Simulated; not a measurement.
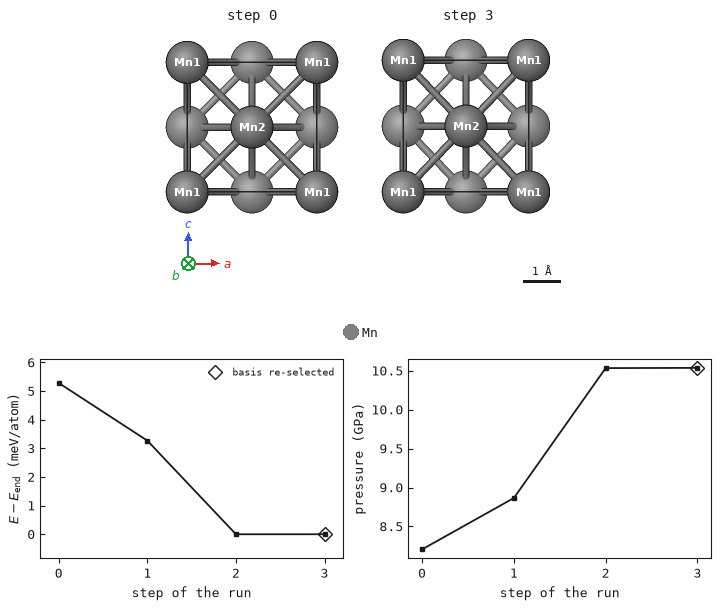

First and last geometry of a relaxation of crystalline Mn (built on the fcc type), with the history of the run. Style: ball-and-stick. Shown: the conventional cell (2 times the calculation's cell), along the b axis. Lengths and directions refer to the drawn axes.

Level of theory: DFT PBE, scalar-relativistic, plane waves, PAW.

The input:
```yaml
crystal:
  lattice:
    - [0.0, 1.7509248262, 1.7509248262]
    - [3.5018496524, 1.7509248262, 1.7509248262]
    - [3.5018496524, 3.5018496524, 0.0]
  atoms:
    - { symbol: Mn, position: [0.0, 0.0, 0.0], spin: 1.35 }
    - { symbol: Mn, position: [0.0, 0.0, 0.5], spin: -1.35 }
basis:
  ecutwfc: 600
  ecutrho_ratio: 5
kpoints:
  mp_grid: { grid: [20, 20, 10] }
hamiltonian:
  xc: pbe
scf:
  occupations: { method: gaussian, width: 0.05 }
  lower_state_search: "off"
output:
  forces: true
  stress: true
  eigenvalues: true
  populations: true
magnetization:
  spin_polarized: true
relax:
  f_tol: 0.01
  max_steps: 40
  cell: { stress_tol: 0.1, fix: [volume] }
checkpoint:
  read: start.run
  write: ck
  compress: false
  write_wavefunctions: false
  write_every: 100000
```

> Did the run converge, and what did it change?

It converged. The atoms keep their places relative to the cell (all moves are under 0.005 Å). The drawn cell changes at constant volume: a 3.502 → 3.391 Å (−3.2 %), b = c 3.502 → 3.559 Å (+1.6 %). Some distances before and after: Mn1–Mn1 2.476 → 2.516 Å, Mn1–Mn2 2.476 → 2.458 Å. The space group (tolerance 0.01 Å) goes from Fm-3m (No. 225) to I4/mmm (No. 139). Over 2 accepted moves (3 points after the start) the energy falls by 5.3 meV per atom. All forces vanish by symmetry, so only the cell relaxes. The pressure goes from 8.21 to 10.54 GPa. At 1 point the geometry stayed and the basis and grid were re-selected for the new cell (energy shift of less than 0.05 meV per atom at most each time).

| step | E − E(0), meV/atom | pressure, GPa | note |
| --- | --- | --- | --- |
| 0 | 0.00 | 8.21 |  |
| 1 | -2.01 | 8.86 |  |
| 2 | -5.28 | 10.53 |  |
| 3 | -5.28 | 10.54 | same geometry, new basis |

Time and hardware: the PBE fixed-volume relaxation behind this (2 atoms in its input) took 54 s of wall time on 2 threads (processor not recorded). The program was a development build.
